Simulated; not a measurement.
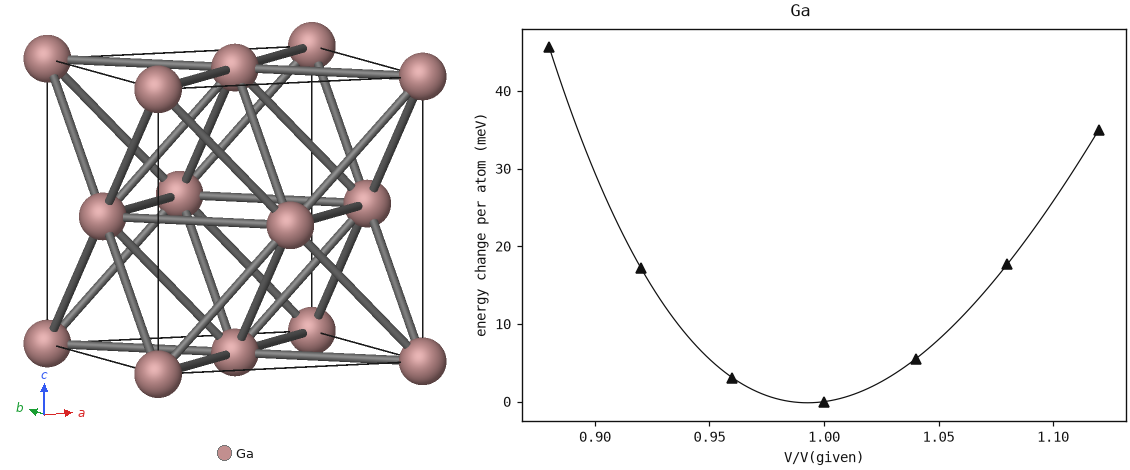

The plot gives the computed energy change per atom against V/V(given) for Ga, space group Fm-3m (No. 225). The conventional cell is drawn beside the plot.

Structure:
```cif
data_structure
_symmetry_space_group_name_H-M 'P 1'
_symmetry_Int_Tables_number 1
_cell_length_a 3.0215
_cell_length_b 3.0215
_cell_length_c 3.0215
_cell_angle_alpha 60.000
_cell_angle_beta 60.000
_cell_angle_gamma 60.000
_cell_volume 19.50
loop_
_atom_site_label
_atom_site_type_symbol
_atom_site_fract_x
_atom_site_fract_y
_atom_site_fract_z
_atom_site_occupancy
Ga1 Ga 0.00000 0.00000 0.00000 1
```

Calculation: plane-wave DFT, scalar-relativistic PAW made under PBE with cores redone for the functional, no dispersion; the given relaxed cell is scaled uniformly, energy at zero smearing counts from the unscaled cell, pressure at the given Fermi-Dirac smearing is positive in compression. Level: revPBE, no spin polarisation.

- wave cutoff: 420 eV
- smearing width: 0.1 eV
- k mesh: 14×14×14

V(given) is 19.50 Å³/atom.

From this curve and the settings, what does the calculation give for the pressure at the same points?

The pressure falls from 7.61 GPa at V/V(given) 0.88 to −3.93 GPa at 1.12, and changes sign near 1.00.

```tsv
V/V(given)	pressure (GPa)
0.88	7.61
0.92	4.36
0.96	1.80
1.00	-0.19
1.04	-1.75
1.08	-2.97
1.12	-3.93
```

Cost: 7 timed runs behind this (revPBE equation of state) needed 0.94 to 1.4 s of wall time each (median 1.1 s), on 2 threads (processor not recorded). The program was a development build.
